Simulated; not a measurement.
**Wannier-function calculation of SnGe**

SnGe (F-43m, 2 atoms in the cell), computed with maximally localised Wannier functions of PBE bands, plane waves, PAW, no spin polarisation.

The structure was built on a prototype by a generator. The geometry comes from this level: r2SCAN. It belongs to a series of runs on one base structure; here: anion p. Figures and captions count atoms from 1; the log counts them from 0 in places.

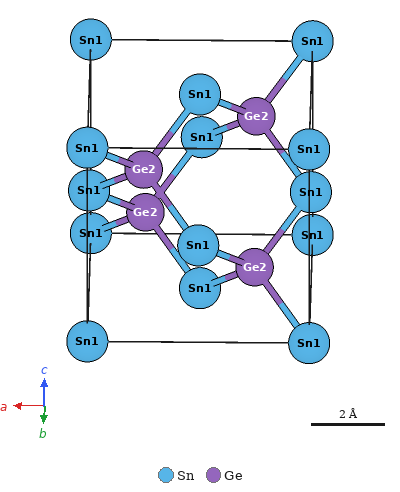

**Figure 1.** The structure (ball-and-stick view of the cell 4 times as large as that of the calculation, set on its symmetry axes, seen at an oblique angle; atoms are numbered from 1 in the order of the input).

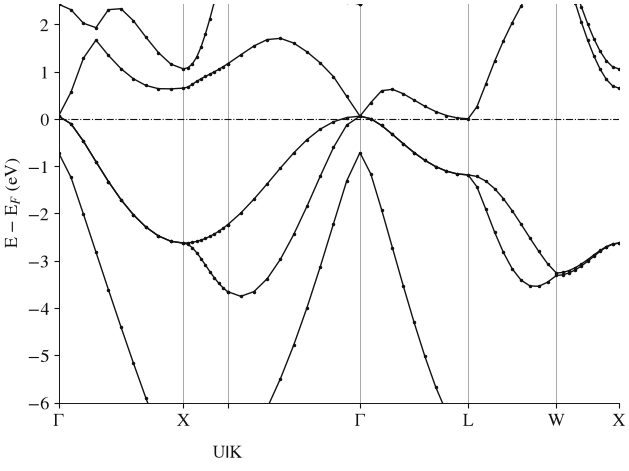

**Figure 2.** Band structure along Γ–X–U|K–Γ–L–W–X, with energies from the Fermi level. Bands cross the Fermi level: a metal at this level of theory.

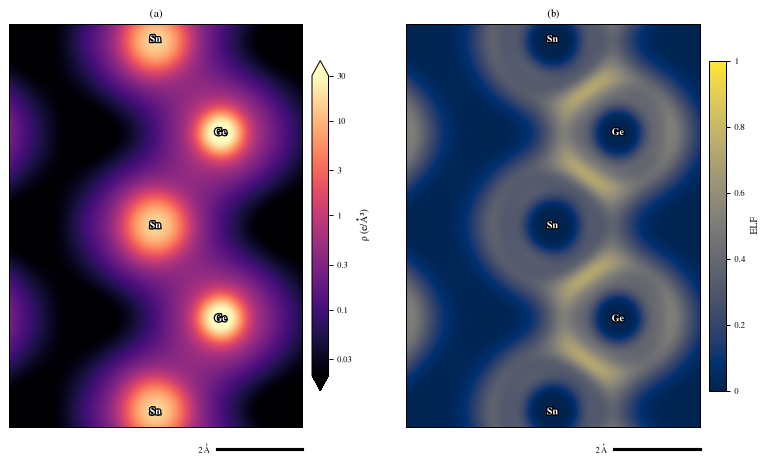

**Figure 3.** (a) valence pseudo-density; (b) ELF on the (101) plane of the conventional cell. Atoms in the plane: Sn and Ge. Sn–Ge (2.65 Å): ρ is about 0.41 e/Å³ halfway; the ELF peaks at about 0.70 between the atoms, which marks a covalent bond. Away from the nuclei the density in this plane falls to 0.01 e/Å³ at its lowest. In a PAW calculation such maps are meaningful between the atoms, not at the nuclei.

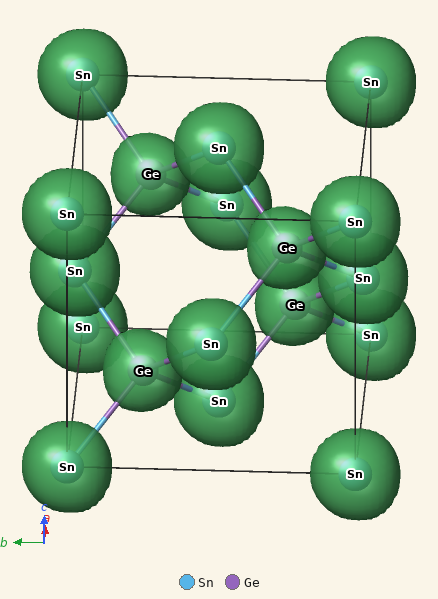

**Figure 4.** Isosurface of the valence pseudo-density at 0.6 e/Å³ (green), seen at an oblique angle. Sticks mark near contacts. The outline is the cell set on symmetry axes. At this value the density breaks into separate islands; it holds about 75 % of the electrons treated as valence (semicore included). It is pinched off along the Sn–Ge (2.65 Å) contacts. On the grid the lowest density along these lines, outside the cores, is 0.41 e/Å³ (Sn–Ge, 2.65 Å).

The input that produced these results follows, with the program's output.

### Input file
```yaml
crystal:
  lattice:
    - [0.0, 3.065589199, 3.065589199]
    - [3.065589199, 0.0, 3.065589199]
    - [3.065589199, 3.065589199, 0.0]
  atoms:
    - { symbol: Sn, position: [0.0, 0.0, 0.0] }
    - { symbol: Ge, position: [0.25, 0.25, 0.25] }
kpoints:
  mp_grid: { grid: [6, 6, 6] }
  band_path:
    path:
      - [[0.0, 0.0, 0.0], [-0.5, -0.5, -2.777815277004e-33], [-0.375, -0.375, 0.25]]
      - [[-0.375, 2.660305674594e-17, 0.375], [0.0, 0.0, 0.0], [5.955539010392e-18, 5.955539010392e-18, 0.5], [-0.5, -0.25, 0.25], [-0.5, -0.5, -2.777815277004e-33]]
    npoints: 10
hamiltonian:
  xc: pbe
scf:
  occupations: { method: fermi_dirac, width: 0.02 }
  n_extra_bands: 6
output:
  forces: false
  stress: false
  eigenvalues: true
  wannier:
    kmesh: [6, 6, 6]
    projections: [{ species: Ge, l: p }]
    minimise: true
    write_hr: true
    conv_tol: 1.0e-08
    max_iter: 3000
  write_density: true
  write_potential: true
  elf: true
  volumetric_format: npy
```

### File wannier.win
```
! dft wannier90 interface
! projections by site (counted from 0) and shell: 1 4P
! states of the run's bands (counted from 1): combinations of 12-15
! their least projectability: 0.4068
num_bands = 3
num_wann  = 3
num_iter  = 2000
conv_tol = 1e-8
conv_window = 5
guiding_centres = true
write_hr = true

begin unit_cell_cart
Ang
                      0.0              3.065589199              3.065589199
              3.065589199                      0.0              3.065589199
              3.065589199              3.065589199                      0.0
end unit_cell_cart

begin atoms_frac
Sn                       0.0                      0.0                      0.0
Ge                      0.25                     0.25                     0.25
end atoms_frac

mp_grid = 6 6 6
```

Launched with:
```bash
dft run input.yaml --threads 4 --pin off --max-ram 3686MiB --backend cpu --events-out ev --progress --plain --runs-dir out
```

### What the program printed
```
scf.n_extra_bands = 6 over 14 filled bands (N_el = 28.0): the run solves 20 bands
Engine: dft, aarch64-unknown-linux-gnu
Pseudopotentials: kind: paw
Pseudopotential: Sn, paw, valence charge 14, recommended cutoff 420 eV (normal), Sn.paw
Pseudopotential: Ge, paw, valence charge 14, recommended cutoff 420 eV (normal), Ge.paw
Functional definition: PBE
  parameter kappa = 0.804
  parameter beta = 0.06672455060314922
  exchange = pbe_x(kappa = kappa, mu = beta*pi^2/3)
  correlation = pbe_c(beta = beta)
Crystal: 2 atoms, lattice volume = 57.620 Å³
Basis set: ecut = 420 eV, 1139 PW (Γ)
Bands: 20, of which v1, the nominal top of the filled ones, is band 14 counted from 1 (13 counted from 0)
Symmetry: 24 space group operations
Space group: F-43m (ITA 216), of the structure as read, at distance tolerance 3.9e-5 Å
k-points: 16 of 216 (time reversal used)
Non-local potential: Sn, projectors of the file, l = 0: 2, l = 1: 2, l = 2: 2, l = 3: 2
Non-local potential: Ge, projectors of the file, l = 0: 2, l = 1: 2, l = 2: 3, l = 3: 1
PAW form: soft (Blöchl's): semilocal exchange-correlation on the pseudo side does not see the compensation charge
PAW one-centre angular grid: Sn, 590 points (default); XC on 64 Gauss nodes
PAW one-centre angular grid: Ge, 590 points (default); XC on 64 Gauss nodes
Initial density: superposition of atomic densities (neutral atoms: chi_scale 0, normalization atom), corrected by the library's trained network
Initial wavefunctions: pseudopotential atomic-orbital guess
Functional: x = pbe(κ = 0.804, μ = 0.2195149727645171), c = pbe(β = 0.06672455060314922)
SCF iter   1: F=—  HF=-10319.087508 eV  |F-HF|=—  |Δ(HF+E_count)|=         —  Δρ=8.83e-4  dr2=5.47e-4  ethr=1.77e-3  ⟨swp⟩=6.1  Hψ=1644  notcnv=0
preconditioner: auto → none  [insulator: Δε(μ)=0.401 eV  Ē_g=23.179 eV  σ=0.020 eV  W_gap=0.55  n_scr=14 (ndim 8)  ℏωp=25.9 eV  f_vac=0.090  D(μ)=0.54/eV (n_scr^D=0)  ε∞_Penn≈2.2]
SCF iter   2: F=—  HF=-10319.086613 eV  |F-HF|=—  |Δ(HF+E_count)|=   8.95e-4  Δρ=6.32e-4  dr2=1.65e-4  ethr=1.95e-6  ⟨swp⟩=2.4  Hψ=762  notcnv=0  defer=24
SCF iter   3: F=—  HF=-10319.086621 eV  |F-HF|=—  |Δ(HF+E_count)|=   8.75e-6  Δρ=2.11e-4  dr2=2.06e-5  ethr=5.89e-7  ⟨swp⟩=2.0  Hψ=525  notcnv=0  defer=24
SCF iter   4: F=—  HF=-10319.086665 eV  |F-HF|=—  |Δ(HF+E_count)|=   4.36e-5  Δρ=7.10e-5  dr2=2.72e-6  ethr=7.36e-8  ⟨swp⟩=2.1  Hψ=364  notcnv=0  defer=24
SCF iter   5: F=—  HF=-10319.086671 eV  |F-HF|=—  |Δ(HF+E_count)|=   6.34e-6  Δρ=2.66e-5  dr2=6.73e-7  ethr=9.72e-9  ⟨swp⟩=2.8  Hψ=509  notcnv=0  defer=24
SCF iter   6: F=-10319.086671 eV  HF=-10319.086671 eV  |F-HF|=5.48e-8  |Δ(HF+E_count)|=   5.35e-8  Δρ=1.28e-5  dr2=5.82e-8  ethr=3.57e-10  ⟨swp⟩=5.1  Hψ=1303  notcnv=0
SCF 1 converged in 6 iterations: F = -10319.086671 eV  dr2 = 5.82e-8
  greatest PAW one-centre occupation: 0.998 electrons in one spin orbital (limit 2), on the Ge atom at site 1 (counted from 0), in its partial waves of l = 2
NSCF: frozen V_eff on 62 k-points
NSCF: frozen V_eff on 19 k-points
the Wannier pass solved 19 of the 216 points of its mesh, and has the states at the others by symmetry: states obtained by the crystal's operations at points that were solved too leave a residual of 2.42e-13 eV (read by the count's bands and the next), within 6.67e-6 eV
NSCF: frozen V_eff on 19 k-points
the Wannier pass solved 19 of the 216 points of its mesh, and has the states at the others by symmetry: states obtained by the crystal's operations at points that were solved too leave a residual of 2.42e-13 eV (read by the count's bands and the next), within 6.67e-6 eV
SCF converged after 6 iterations
Free energy (F): -10319.086671 eV
Harris-Foulkes:  -10319.086671 eV  (|F-HF|=5.48e-8)
Internal energy: -10319.086046 eV  (E = F + TS)
E sigma→0 (E₀):  -10319.086359 eV
Entropy (-TS):   -0.000625 eV (-0.313 meV/atom)
Fermi energy:    7.917167 eV
--- Per-component energies (eV) ---
  E_band       = -278.581248
  E_kinetic    = 298.455165
  E_local      = -3685.054572  (includes V_loc(G=0)·N_el)
  E_nonlocal   = 386.050011
  E_hartree    = 1776.176863
  E_xc         = -457.314649
  E_vxc        = -159.752968  (∫ρ·V_xc dr)
  E_paw        = -6157.725030  (= ΣΔE_a)
  E_vpaw       = -670.617666  (= ΣTr[D̂ρ^β])
  E_aug_tail   = 0.000302  (compensation charges beyond the density's cutoff)
  E_ewald      = -2479.674135
  E_smearing   = -0.000625  (= −TS)
  E_closure    = -0.000000  (closes the sum)
  Σ components = -10319.086671   (vs F -10319.086671, Δ=0.00e0)
--- Band table (eV; the first three rows and the last of 16) ---
  k-point 0: bands = ["-16.5969", "-16.5969", "-16.5969", "-16.5795", "-16.5795", "-13.6060", "-13.6060", "-13.6060", "-13.5652", "-13.5652", "-3.5139", "7.2037", "7.9754", "7.9754", "7.9754", "10.3459", "10.3459", "10.3459", "13.7087", "16.5604"]
  k-point 1: bands = ["-16.5971", "-16.5971", "-16.5967", "-16.5788", "-16.5788", "-13.6075", "-13.6028", "-13.6028", "-13.5656", "-13.5656", "-3.2257", "4.9237", "7.5244", "7.5244", "8.5209", "10.9343", "10.9343", "11.5008", "14.9225", "15.4876"]
  k-point 2: bands = ["-16.5975", "-16.5975", "-16.5963", "-16.5776", "-16.5776", "-13.6105", "-13.5973", "-13.5973", "-13.5653", "-13.5653", "-2.4366", "2.4549", "6.9493", "6.9493", "8.1072", "11.4333", "11.4333", "13.8440", "14.8982", "15.9620"]
  k-point 15: bands = ["-16.6002", "-16.5979", "-16.5940", "-16.5775", "-16.5749", "-13.6224", "-13.5846", "-13.5832", "-13.5702", "-13.5652", "-0.5439", "0.4019", "4.7477", "4.7928", "10.2374", "10.5429", "13.5643", "13.9127", "17.2629", "18.1245"]
Wannier search: line search 1 of at most 3000: gauge-dependent spread (as the search counts it) 2.7112363 Å², largest recent change 1.7e-1 Å² and fall left 1.5e-3 Å² against conv_tol 1.0e-8 Å², 0 stops escaped
```

### File v_z.tsv
```
# z_ang	v_es[eV]	v_tot[eV]
# format = dft-planar-average/11
# xc	pbe
# density_cutoff_ev	1680
# datasets	Sn=:simpson_from_first_knot:soft	Ge=:simpson_from_first_knot:soft
# lattice	0.000000000	3.065589199	3.065589199
# lattice	3.065589199	0.000000000	3.065589199
# lattice	3.065589199	3.065589199	0.000000000
# sites	2
# site	50	0.000000000	0.000000000	0.000000000
# site	32	1.532794600	1.532794600	1.532794600
0.000000	5.924510e0	-6.002274e0
0.144513	4.947168e0	-7.169136e0
0.289027	3.610993e0	-8.496561e0
0.433540	2.222513e0	-9.741741e0
0.578053	1.060336e0	-1.066261e1
0.722566	3.436651e-1	-1.105960e1
0.867080	2.085998e-1	-1.083320e1
1.011593	6.505035e-1	-1.002313e1
1.156106	1.506800e0	-8.793848e0
1.300619	2.541339e0	-7.346840e0
1.445133	3.598743e0	-5.810537e0
1.589646	4.675009e0	-4.192994e0
1.734159	5.790848e0	-2.503803e0
1.878672	6.934052e0	-8.184542e-1
2.023186	8.050683e0	7.618372e-1
2.167699	9.000701e0	2.094918e0
2.312212	9.647426e0	3.034027e0
2.456725	9.998343e0	3.576949e0
2.601239	1.012429e1	3.807639e0
2.745752	1.004300e1	3.743069e0
2.890265	9.754744e0	3.382903e0
3.034778	9.211401e0	2.688261e0
3.179292	8.388016e0	1.607020e0
3.323805	7.431445e0	2.325497e-1
3.468318	6.595918e0	-1.201768e0
3.612832	6.085122e0	-2.456467e0
3.757345	5.955285e0	-3.407210e0
3.901858	6.106476e0	-4.077007e0
4.046371	6.325903e0	-4.597055e0
4.190885	6.353318e0	-5.164851e0
```

### File wannier.spreads.toml
```
omega_i_ang2 = 13.775907083744151
omega_d_ang2 = 0.23948747432200607
omega_od_ang2 = 1.4322616923119174
omega_total_ang2 = 15.447656250378074
least_projectability = 0.4067636647731498
b_vectors_match_mmn = true
n_iter = 28
converged = true
rejected_fitted_steps = 0

[[wannier]]
r = [1.0592734356311502, 1.2854106484898853, 1.2854106257134845]
spread = 5.149218732721189

[[wannier]]
r = [1.7801785300565112, 2.006315788094138, 1.285410706776367]
spread = 5.149218757466247

[[wannier]]
r = [1.7801785018976917, 1.2854106863506394, 2.0063157903288857]
spread = 5.149218760190752

[[curvature_check]]
after_line_search = 9
omega_tilde_before_ang2 = 2.7089042673130534
krylov_steps = 47
lowest_ritz_value_ang2 = -2.314154947259891
residual_ang2 = 5.7163965441469166e-18
settled = true
first_negative_step = 3
curvature_along_ang2 = -2.3141549472196923
angle_rad = 0.808240788981255
omega_tilde_after_ang2 = 2.128803108594026
outcome = "escaped"

[[curvature_check]]
after_line_search = 28
omega_tilde_before_ang2 = 1.6717491666339235
krylov_steps = 26
lowest_ritz_value_ang2 = 0.5262360432379549
residual_ang2 = 2.2174678060110817e-9
settled = true
outcome = "no-negative-curvature"
```

### Results in brief

```tsv
quantity	value
outcome	converged
space group (tolerance 0.01 Å)	F-43m (216)
electrons treated	28
free energy	−10319.0867 eV
total spread of the Wannier functions	15.448 Å²
Fermi energy	7.917 eV
band gap	none (metallic)
hardware	4 threads of Arm Neoverse V1, 24 GiB of memory available, shared host
wall time	2.4 s (CPU time 8.6 s)
peak memory	0.41 GiB
```

### Remarks

The program warns: the eigensolver left some states unconverged.
